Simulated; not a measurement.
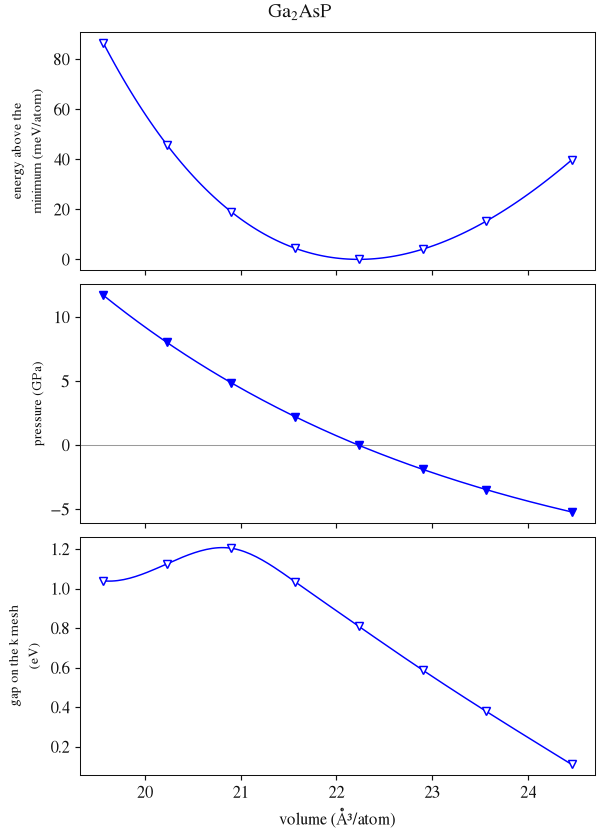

The plot gives the computed energy above the minimum, pressure and gap on the k mesh against volume for Ga₂AsP, space group P-4m2 (No. 115) (cell built by us, not taken from a database).

Cell as given: a = 3.976 Å, b = 3.976 Å, c = 5.625 Å, α = 90.00°, β = 90.00°, γ = 90.00°; 4 atoms.

How it was computed, with an electronic-structure code: third-order Birch-Murnaghan fit to density functional energies at scaled volumes of the given relaxed cell, shape and atoms relaxed at each volume (as far as symmetry leaves them free); energies count from the fitted minimum; plane waves with PAW datasets, Γ-centred k mesh. Level: PBE, no spin polarisation.

wave cutoff 420 eV; k mesh 8×8×6; occupations Gaussian; smearing width 0.02 eV.

Tabulate the plotted points.

```json
{"volume (Å³/atom)": "19.565", "energy above the minimum (meV/atom)": "86.6", "pressure (GPa)": "11.71", "gap on the k mesh (eV)": "1.039"}
{"volume (Å³/atom)": "20.232", "energy above the minimum (meV/atom)": "45.8", "pressure (GPa)": "8.01", "gap on the k mesh (eV)": "1.125"}
{"volume (Å³/atom)": "20.899", "energy above the minimum (meV/atom)": "19.1", "pressure (GPa)": "4.88", "gap on the k mesh (eV)": "1.204"}
{"volume (Å³/atom)": "21.566", "energy above the minimum (meV/atom)": "4.5", "pressure (GPa)": "2.23", "gap on the k mesh (eV)": "1.035"}
{"volume (Å³/atom)": "22.233", "energy above the minimum (meV/atom)": "0.0", "pressure (GPa)": "-0.01", "gap on the k mesh (eV)": "0.809"}
{"volume (Å³/atom)": "22.899", "energy above the minimum (meV/atom)": "4.1", "pressure (GPa)": "-1.89", "gap on the k mesh (eV)": "0.588"}
{"volume (Å³/atom)": "23.566", "energy above the minimum (meV/atom)": "15.3", "pressure (GPa)": "-3.48", "gap on the k mesh (eV)": "0.378"}
{"volume (Å³/atom)": "24.456", "energy above the minimum (meV/atom)": "39.7", "pressure (GPa)": "-5.22", "gap on the k mesh (eV)": "0.110"}
```

Caveats: a crossing between the sampled k points may be missed.

Wall-clock times with 4 atoms in the input, where recorded: PBE fixed-volume relaxation (7 runs), 36 to 51 s each; PBE cell relaxation, 74 s. They ran on one thread of AMD EPYC 7R43 (Zen 3). Launch command: `dft run input.yaml --threads 1 --pin off --max-ram 2560MiB --backend cpu --events-out ev --progress --plain --runs-dir out`. Each time covers all that its run computed. The hosts were shared with other jobs. The program was a development build.
